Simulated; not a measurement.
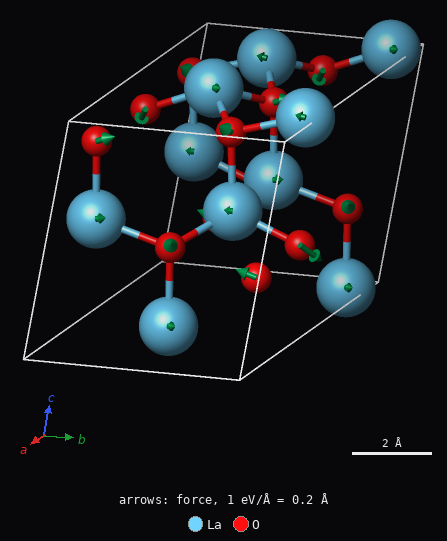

Starting geometry of crystalline La₂O₃ (built on the Al2S3-9 type type) with the computed forces as green arrows. Style: ball-and-stick. Shown: the conventional cell (2 times the calculation's cell), slightly off an axis. Lengths and directions refer to the drawn axes.

Method: DFT, PBEsol, plane waves, PAW.

Input file:
```yaml
crystal:
  lattice:
    - [5.1144857, -2.93591981, 0.0]
    - [5.1144857, 2.93591981, 0.0]
    - [-3.33102316, 0.0, 5.44655036]
  atoms:
    - { symbol: La, position: [0.98821082, 0.1805845, 0.50364539] }
    - { symbol: La, position: [0.67441087, 0.80992482, 0.49022485] }
    - { symbol: La, position: [0.1805845, 0.98821082, 0.00364539] }
    - { symbol: La, position: [0.80992482, 0.67441087, 0.99022485] }
    - { symbol: O, position: [0.11983212, 0.29715332, 0.8860467] }
    - { symbol: O, position: [0.8004175, 0.95691557, 0.87375396] }
    - { symbol: O, position: [0.45431897, 0.63520551, 0.8713731] }
    - { symbol: O, position: [0.29715332, 0.11983212, 0.3860467] }
    - { symbol: O, position: [0.95691557, 0.8004175, 0.37375396] }
    - { symbol: O, position: [0.63520551, 0.45431897, 0.3713731] }
kpoints:
  mp_grid: { grid: [4, 4, 4] }
hamiltonian:
  xc: pbesol
scf:
  occupations: { method: fermi_dirac, width: 0.03 }
relax:
  f_tol: 0.01
  cell: {}
  max_steps: 120
```

Launched with:
```bash
dft run input.yaml --threads 4 --pin off --max-ram 4608MiB --backend cpu --events-out ev --progress --plain --runs-dir out
```

> What follows when this structure is relaxed?

It isn't relaxed: the largest force vector, on O atoms, is 4.43 eV/Å. The final displacements have little in common with the starting forces (cosine between the two patterns −0.21). The energy falls by 1352 meV per atom in 24 accepted moves (28 points after the start). Largest force component: 3 eV/Å at the start, 0.0015 eV/Å at the end. Pressure: 50.10 GPa at the start and 0.01 GPa at the end. The SCF was repeated 4 times at an unchanged geometry on a basis and grid sized afresh for the cell, which shifted the energy by 24.5 meV per atom at most. The largest moves relative to the cell, 1.49 Å, are those of O7 and O10. O7 goes roughly along [1 −1 3]. By element the largest moves are O 1.49 Å, La 1.12 Å. The volume changes by +12.6 %, with a 10.229 → 12.053 Å (+17.8 %), b 5.872 → 5.886 Å (+0.2 %), c 6.384 → 5.977 Å (−6.4 %), β 121.4° → 119.7°. Some distances before and after: La1–O7 4.814 → 2.446 Å, La2–O5 4.095 → 2.446 Å, La1–O6 3.432 → 2.420 Å, La2–O7 3.374 → 2.390 Å. New near contacts form: La1–O6 (3.43 → 2.42 Å), La1–O7 (4.81 → 2.45 Å), La2–O5 (4.09 → 2.45 Å), La2–O7 (3.37 → 2.39 Å). Bond angles that change, for instance: O5–La4–O9 104.0° → 156.2°, O7–La4–O9 112.8° → 76.6°, O7–La3–O8 112.6° → 77.6°. The space group (tolerance 0.01 Å) goes from Cc (No. 9) to Ibam (No. 72). Cost: 4.9 min on 4 threads of Arm Neoverse N1 (shared host), peak memory 0.66 GiB.
